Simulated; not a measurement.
# TiSi$_{16}$: geometry relaxation (part 2 of 2)

The same run, continued: TiSi$_{16}$ (defect cell, 17 atoms in the cell); DFT PBE, scalar-relativistic, plane waves, PAW, PAW set soft_1, no spin polarisation; cutoff 420 eV, 2×2×2 k-mesh, Gaussian smearing of 0.02 eV. It belongs to a series of runs on one base structure; here: end point A relaxed.

Geometry of the input (Å; fractional positions):
```
0.0000  5.4300  5.4300
5.4300  0.0000  5.4300
5.4300  5.4300  0.0000
Si 0.0000  0.0000  0.0000
Si 0.1250  0.1250  0.1250
Si -0.0000  0.0000  0.5000
Si 0.1250  0.1250  0.6250
Si -0.0000  0.5000  0.0000
Si 0.1250  0.6250  0.1250
Si -0.0000  0.5000  0.5000
Si 0.1250  0.6250  0.6250
Si 0.5000  -0.0000  0.0000
Si 0.6250  0.1250  0.1250
Si 0.5000  0.0000  0.5000
Si 0.6250  0.1250  0.6250
Si 0.5000  0.5000  0.0000
Si 0.6250  0.6250  0.1250
Si 0.5000  0.5000  0.5000
Si 0.6250  0.6250  0.6250
Ti 0.0621  0.3236  0.7928
```

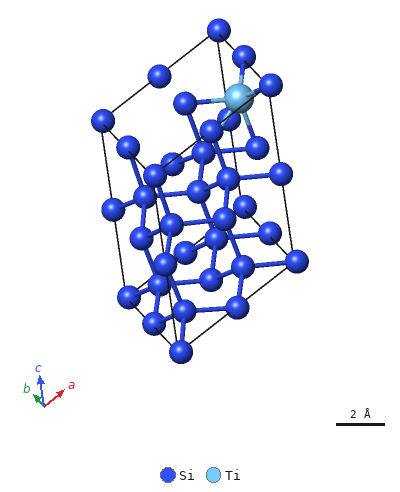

*The geometry at step 8 of the log (ball-and-stick view of the cell of the calculation, seen slightly off an axis).*

**Output, continued**
```
--- Forces (eV/Å), atoms counted from 1 ---
  atom   1  Si    -0.00013046    -0.00311042    -0.00114123
  atom   2  Si     0.00091780     0.00005131     0.00108080
  atom   3  Si     0.00005238    -0.00017779    -0.00056339
  atom   4  Si    -0.00020453     0.00031632    -0.00181019
  atom   5  Si     0.00002416    -0.00196964    -0.00078747
  atom   6  Si     0.00110510     0.00255490     0.00106644
  atom   7  Si    -0.00027756     0.00010515    -0.00201578
  atom   8  Si     0.00271253     0.00130234     0.00067232
  atom   9  Si    -0.00113696    -0.00109523     0.00102538
  atom  10  Si    -0.00113552     0.00020464    -0.00002766
  atom  11  Si     0.00055151     0.00168890     0.00187764
  atom  12  Si     0.00093654    -0.00020435    -0.00076274
  atom  13  Si     0.00006192     0.00100192    -0.00163635
  atom  14  Si    -0.00033116     0.00110795     0.00166562
  atom  15  Si    -0.00180226     0.00126754    -0.00097014
  atom  16  Si     0.00012404    -0.00311860     0.00051092
  atom  17  Ti    -0.00146074     0.00007346     0.00181019
  max |Σ_I F_I| component: 6.81e-6 eV/Å
--- Band table (eV; the first three rows and the last of 8) ---
  k-point 0: bands = ["-49.1967", "-25.5959", "-25.5808", "-25.5677", "-5.0643", "-2.8568", "-2.6360", "-2.6350", "-2.6212", "-1.0887", "-0.9242", "-0.9178", "-0.9164", "-0.9024", "-0.9004", "-0.0878", "-0.0486", "-0.0433", "-0.0374", "3.8948", "3.8959", "3.9233", "4.1936", "4.1941", "4.2022", "4.9377", "4.9491", "5.1266", "5.1328", "5.1354", "5.8523", "5.8607", "5.8792", "6.5964", "6.5992", "6.6058", "7.1566", "7.1867", "7.2176", "7.4643", "7.5183", "7.8421", "8.4294", "8.4378", "8.4418", "8.4959", "8.8252", "8.8335", "8.8351", "9.1302", "9.1528", "10.2736", "10.2738", "10.2875", "10.2944"]
  k-point 1: bands = ["-49.1967", "-25.5959", "-25.5808", "-25.5677", "-4.3536", "-4.1490", "-2.5568", "-2.3367", "-2.3307", "-2.2592", "-2.2014", "-2.1989", "0.3503", "0.4067", "0.4297", "0.5591", "0.5595", "0.6178", "2.6834", "2.9070", "3.1407", "3.1576", "3.2686", "3.4624", "3.4970", "3.5062", "4.2667", "4.2957", "4.7204", "4.7235", "4.8037", "4.9018", "5.6116", "5.6144", "6.2197", "6.2247", "7.2983", "7.5761", "7.6473", "8.0277", "8.0489", "8.4189", "8.8025", "8.8857", "8.9041", "8.9123", "9.8020", "9.9365", "9.9565", "10.5335", "10.5543", "10.8099", "10.8405", "11.3550", "11.3665"]
  k-point 2: bands = ["-49.1967", "-25.5959", "-25.5808", "-25.5677", "-4.3584", "-4.1441", "-2.5529", "-2.3298", "-2.3276", "-2.2548", "-2.2176", "-2.1976", "0.3320", "0.4061", "0.4186", "0.5480", "0.5609", "0.6346", "2.7006", "2.9286", "3.1658", "3.1667", "3.2701", "3.4575", "3.4918", "3.4997", "4.2596", "4.2615", "4.7173", "4.7409", "4.8062", "4.8839", "5.6113", "5.6185", "6.2157", "6.2292", "7.3226", "7.6191", "7.6409", "8.0248", "8.0312", "8.3726", "8.8199", "8.8652", "8.8962", "8.9011", "9.8274", "9.9132", "9.9302", "10.5348", "10.5628", "10.7964", "10.8343", "11.3659", "11.3757"]
  k-point 7: bands = ["-49.1967", "-25.5959", "-25.5808", "-25.5677", "-4.3579", "-4.1444", "-2.5531", "-2.3313", "-2.3280", "-2.2544", "-2.2172", "-2.1973", "0.3336", "0.4077", "0.4191", "0.5481", "0.5620", "0.6337", "2.6986", "2.9263", "3.1637", "3.1648", "3.2692", "3.4581", "3.4916", "3.4990", "4.2625", "4.2628", "4.7166", "4.7410", "4.8066", "4.8847", "5.6106", "5.6197", "6.2157", "6.2295", "7.3207", "7.6171", "7.6425", "8.0263", "8.0315", "8.3756", "8.8190", "8.8660", "8.8994", "8.9008", "9.8246", "9.9145", "9.9322", "10.5338", "10.5627", "10.7961", "10.8383", "11.3636", "11.3735"]
--- Relaxed structure (12 steps of the walk, 12 accepted, 0 SCFs on fresh bases) ---
  F+E_penalty+E_count = -12670.21674427 eV   max|allowed force component| = 3.119e-3 eV/Å
  atoms:
    - { symbol: Si, position: [0.01497396859110594, -0.01858475277470499, -0.000927982175606578] }
    - { symbol: Si, position: [0.13763270517964446, 0.12023203152167847, 0.12180950521506972] }
    - { symbol: Si, position: [0.004190144760125978, 0.00026764074543057315, 0.4955699656936739] }
    - { symbol: Si, position: [0.1380128603172632, 0.11635365752340307, 0.6181848029520068] }
    - { symbol: Si, position: [0.014719362047050433, 0.5047197568087871, -0.0011589022514792435] }
    - { symbol: Si, position: [0.13930546108388964, 0.6183786351004323, 0.12347515538324766] }
    - { symbol: Si, position: [0.01624409508882696, 0.4993410731283434, 0.48538087993622236] }
    - { symbol: Si, position: [0.13798718376102642, 0.6277784272972227, 0.6179621987012432] }
    - { symbol: Si, position: [0.5114087995574235, 0.0002409832938131129, -0.011594356433732106] }
    - { symbol: Si, position: [0.6340505915307324, 0.116344842580348, 0.1221980162550948] }
    - { symbol: Si, position: [0.5117086542141069, -0.0023766638806819174, 0.4959049067768144] }
    - { symbol: Si, position: [0.6336296397770773, 0.12442559133766035, 0.6178197091167148] }
    - { symbol: Si, position: [0.5012188992688962, 0.4993528132684993, 0.0003478122446830545] }
    - { symbol: Si, position: [0.6338070887146948, 0.6277435509389359, 0.12217031664360167] }
    - { symbol: Si, position: [0.5116592293328394, 0.49504737231511753, 0.4958472127090966] }
    - { symbol: Si, position: [0.6338563237321523, 0.624153357677469, 0.6179940267514848] }
    - { symbol: Ti, position: [-0.11234870695685495, 0.37020728311824724, 0.8718525324818648] }
```

**Trajectory as extended XYZ (Å, eV, eV/Å), 6 of the 12 frames kept, from step=1 to step=12**
```
17
Lattice="0.0000 5.4300 5.4300 5.4300 0.0000 5.4300 5.4300 5.4300 0.0000" Properties=species:S:1:pos:R:3:forces:R:3 step=1 energy=-12666.67283
Si    0.0000    0.0000    0.0000   -0.6070   0.5369  -2.3358
Si    1.3575    1.3575    1.3575    0.3998   1.7133  -0.3810
Si    2.7150    2.7150    0.0000    0.0182  -0.0006  -0.0141
Si    4.0725    4.0725    1.3575   -3.7935  -0.9503  -1.1654
Si    2.7150    0.0000    2.7150    2.4796   0.5976   0.6381
Si    4.0725    1.3575    4.0725   -0.0301  -0.0273   0.0298
Si    5.4300    2.7150    2.7150   -1.4630  -4.8479   1.4328
Si    6.7875    4.0725    4.0725    1.2403  -1.0060   3.9813
Si    0.0000    2.7150    2.7150   -0.1236   0.0372   0.1219
Si    1.3575    4.0725    4.0725    0.1385  -0.1183  -0.0197
Si    2.7150    5.4300    2.7150   -0.0394   0.1608   0.1679
Si    4.0725    6.7875    4.0725    0.1195  -0.0804  -0.1219
Si    2.7150    2.7150    5.4300   -0.0965   0.1346   0.0931
Si    4.0725    4.0725    6.7875    0.0189  -0.1199  -0.1402
Si    5.4300    5.4300    5.4300   -0.1761   0.1657   0.0446
Si    6.7875    6.7875    6.7875    0.2018  -0.0773  -0.2001
Ti    6.0624    4.6421    2.0943    1.7128   3.8825  -2.1318
17
Lattice="0.0000 5.4300 5.4300 5.4300 0.0000 5.4300 5.4300 5.4300 0.0000" Properties=species:S:1:pos:R:3:forces:R:3 step=3 energy=-12668.55525
Si   -0.0910    0.0804   -0.1466   -0.1162   0.1206   0.1168
Si    1.4187    1.4757    1.2974    0.0063  -0.0482  -0.0066
Si    2.8152    2.6031   -0.0994    0.0879  -0.0992  -0.0866
Si    3.9480    3.9955    1.2957    0.0819   0.0086   0.0045
Si    2.8626    0.0802    2.8067   -0.1197   0.1196   0.1149
Si    3.9328    1.4881    4.2130   -0.1728   0.1901   0.1718
Si    5.3433    2.5511    2.8024   -0.1140   0.1598   0.1136
Si    6.8503    3.9954    4.1976   -0.0057   0.0098  -0.0854
Si    0.0251    2.7216    2.6906   -0.0404  -0.0364   0.0404
Si    1.3092    4.1145    4.0678   -0.0528   0.0527   0.0525
Si    2.7045    5.3936    2.6877    0.0293   0.0368   0.0449
Si    4.1744    6.6770    3.9713   -0.0021   0.0069   0.0013
Si    2.5755    2.8481    5.5700   -0.0241   0.0174   0.0250
Si    4.0779    4.1144    6.8362   -0.0525   0.0519   0.0527
Si    5.4581    5.3934    5.4408   -0.0449   0.0373  -0.0282
Si    6.7415    6.7716    6.8340   -0.0387   0.0463   0.0388
Ti    6.2162    4.6383    1.9291    0.5783  -0.6737  -0.5700
17
Lattice="0.0000 5.4300 5.4300 5.4300 0.0000 5.4300 5.4300 5.4300 0.0000" Properties=species:S:1:pos:R:3:forces:R:3 step=5 energy=-12669.27375
Si   -0.1305    0.1224   -0.1542   -0.0568   0.0733   0.5489
Si    1.4152    1.4672    1.3005   -0.1443  -0.2659   0.1447
Si    2.8236    2.5965   -0.1080    0.1970  -0.1911  -0.1957
Si    3.9671    3.9953    1.2995    0.2695   0.1697   0.1430
Si    2.8692    0.1216    2.8463   -0.5528   0.0711   0.0525
Si    3.8783    1.5492    4.2669   -0.2604   0.2898   0.2576
Si    5.3087    2.5445    2.8376   -0.0334   0.6141   0.0315
Si    6.8462    3.9951    4.1785   -0.1428   0.1699  -0.2757
Si    0.0226    2.7213    2.6934   -0.0952   0.0537   0.0963
Si    1.2744    4.1461    4.0803   -0.0693   0.0686  -0.1946
Si    2.7038    5.3869    2.6865   -0.0610   0.0939   0.1204
Si    4.1822    6.6624    3.9639   -0.2043   0.2051   0.2034
Si    2.5214    2.8969    5.6246    0.1997  -0.2421  -0.1978
Si    4.0656    4.1461    6.8715    0.1940   0.0672   0.0685
Si    5.4597    5.3866    5.4419   -0.1225   0.0968   0.0635
Si    6.7075    6.7772    6.8683   -0.0260  -0.1990   0.0268
Ti    6.4473    4.4266    1.6966    0.9088  -1.0750  -0.8936
17
Lattice="0.0000 5.4300 5.4300 5.4300 0.0000 5.4300 5.4300 5.4300 0.0000" Properties=species:S:1:pos:R:3:forces:R:3 step=8 energy=-12670.18972
Si   -0.0946    0.0851    0.0017   -0.1513   0.1114  -0.1420
Si    1.3385    1.4292    1.3766   -0.1140  -0.0827   0.1125
Si    2.7110    2.7074    0.0049    0.1519  -0.1161  -0.1549
Si    3.9868    4.0854    1.3737    0.0590   0.0947   0.0945
Si    2.7130    0.0845    2.8103    0.1397   0.1076   0.1514
Si    4.0032    1.4268    4.1415    0.0223  -0.0161  -0.0255
Si    5.3406    2.7117    2.8056   -0.1243  -0.1031   0.1283
Si    6.7717    4.0850    4.1595   -0.0925   0.0912  -0.0549
Si   -0.0420    2.7310    2.7579   -0.0384  -0.0823   0.0373
Si    1.2805    4.1346    4.0698    0.1139  -0.1240   0.1051
Si    2.6823    5.4609    2.7578    0.1033   0.0300   0.0274
Si    4.0590    6.7874    4.0874   -0.0537   0.0390   0.0558
Si    2.6883    2.7326    5.4568    0.1342  -0.1183  -0.1349
Si    4.0754    4.1338    6.8650   -0.1053  -0.1241  -0.1124
Si    5.3882    5.4607    5.4644   -0.0281   0.0295  -0.1045
Si    6.7177    6.7766    6.8588    0.1151   0.1066  -0.1134
Ti    6.7428    4.1095    1.4026   -0.1322   0.1570   0.1305
17
Lattice="0.0000 5.4300 5.4300 5.4300 0.0000 5.4300 5.4300 5.4300 0.0000" Properties=species:S:1:pos:R:3:forces:R:3 step=10 energy=-12670.21651
Si   -0.1032    0.0779   -0.0185   -0.0003  -0.0065   0.0050
Si    1.3141    1.4103    1.3998    0.0017   0.0178  -0.0018
Si    2.6925    2.7184    0.0249   -0.0004  -0.0038   0.0035
Si    3.9916    4.1088    1.3846   -0.0140  -0.0110  -0.0065
Si    2.7317    0.0748    2.8180   -0.0017  -0.0065  -0.0012
Si    4.0290    1.4231    4.1123    0.0024  -0.0054  -0.0003
Si    5.3481    2.7202    2.7995   -0.0003   0.0100  -0.0021
Si    6.7615    4.1065    4.1563    0.0047  -0.0084   0.0108
Si   -0.0620    2.7172    2.7779    0.0065   0.0011  -0.0060
Si    1.2985    4.1060    4.0777   -0.0097  -0.0081  -0.0168
Si    2.6811    5.4725    2.7694    0.0072  -0.0054  -0.0057
Si    4.0308    6.7993    4.1168   -0.0069   0.0117   0.0066
Si    2.7133    2.7170    5.4319   -0.0103   0.0130   0.0134
Si    4.0679    4.1042    6.8466    0.0172  -0.0070   0.0087
Si    5.3775    5.4715    5.4659    0.0059  -0.0044  -0.0042
Si    6.7451    6.7935    6.8317   -0.0004   0.0033  -0.0039
Ti    6.7447    4.1207    1.3994   -0.0016   0.0096   0.0008
17
Lattice="0.0000 5.4300 5.4300 5.4300 0.0000 5.4300 5.4300 5.4300 0.0000" Properties=species:S:1:pos:R:3:forces:R:3 step=12 energy=-12670.21674
Si   -0.1060    0.0763   -0.0196   -0.0001  -0.0031  -0.0011
Si    1.3143    1.4088    1.4002    0.0009   0.0001   0.0011
Si    2.6924    2.7137    0.0242    0.0001  -0.0002  -0.0006
Si    3.9885    4.1062    1.3812   -0.0002   0.0003  -0.0018
Si    2.7343    0.0736    2.8206    0.0000  -0.0020  -0.0008
Si    4.0283    1.4269    4.1142    0.0011   0.0026   0.0011
Si    5.3470    2.7238    2.7996   -0.0003   0.0001  -0.0020
Si    6.7644    4.1048    4.1581    0.0027   0.0013   0.0007
Si   -0.0616    2.7140    2.7783   -0.0011  -0.0011   0.0010
Si    1.2953    4.1064    4.0746   -0.0011   0.0002   0.0000
Si    2.6799    5.4713    2.7657    0.0006   0.0017   0.0019
Si    4.0304    6.7954    4.1162    0.0009  -0.0002  -0.0008
Si    2.7134    2.7235    5.4331    0.0001   0.0010  -0.0016
Si    4.0720    4.1050    6.8502   -0.0003   0.0011   0.0017
Si    5.3806    5.4708    5.4664   -0.0018   0.0013  -0.0010
Si    6.7449    6.7975    6.8310    0.0001  -0.0031   0.0005
Ti    6.7444    4.1241    1.4002   -0.0015   0.0001   0.0018
```

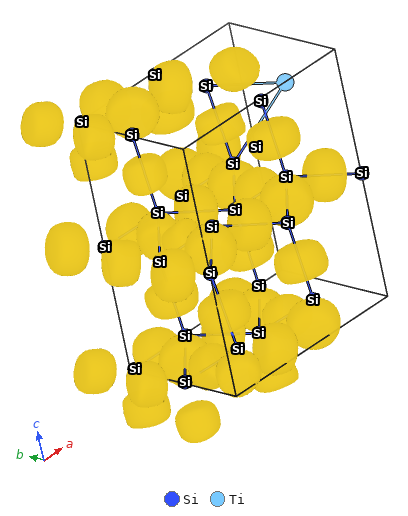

*Isosurface of the electron localisation function at 0.75 (yellow), seen slightly off an axis. Only the valence region is drawn (cores and ρ < 0.01 e/Å³ removed). Sticks mark near contacts. The outline is the calculation cell.*

Ti–Si (2.42 Å): the ELF is about 0.35 at the midpoint. The fields are those of the smooth PAW valence density.

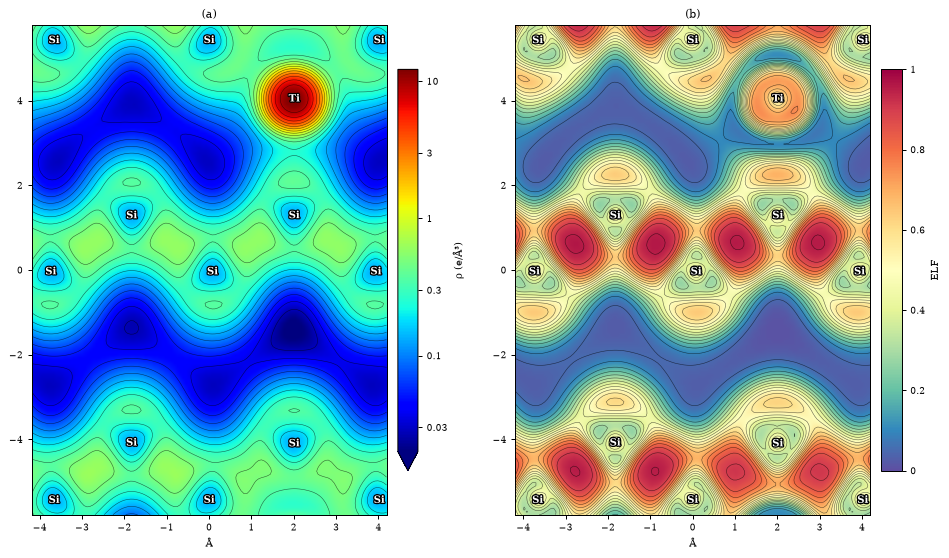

*(a) valence electron density; (b) ELF on the (101̄) plane of the calculation cell.*

Ti–Si (2.44 Å): ρ is about 0.38 e/Å³ halfway; the ELF is about 0.35 at the midpoint. Si–Si (2.41 Å): ρ is about 0.51 e/Å³ halfway, a local maximum along the line; the ELF peaks at about 0.90 between the atoms, which marks localised, shared-pair bonding. Ti–Si (2.76 Å): ρ at the midpoint is about 0.27 e/Å³; the ELF is about 0.40 at the midpoint. Away from the nuclei the density in this plane falls to 0.02 e/Å³ at its lowest. The strong features right at Ti lie inside the PAW spheres (semicore, d or f shells) and say nothing about bonding.

**Key numbers**

```json
{"quantity": "outcome", "value": "converged"}
{"quantity": "electrons treated", "value": "76"}
{"quantity": "free energy", "value": "−12670.2167 eV"}
{"quantity": "Fermi energy", "value": "7.578 eV"}
{"quantity": "final volume", "value": "320.21 Å³"}
{"quantity": "largest force (length of the vector) at the end", "value": "0.003 eV/Å"}
{"quantity": "hardware", "value": "1 thread of Arm Neoverse V2, 24 GiB of memory available, shared host"}
{"quantity": "wall time", "value": "87 s"}
{"quantity": "peak memory", "value": "0.56 GiB"}
```

**Remarks**

The k-point mesh may be coarse for a cell of this size, so the results may not be converged.
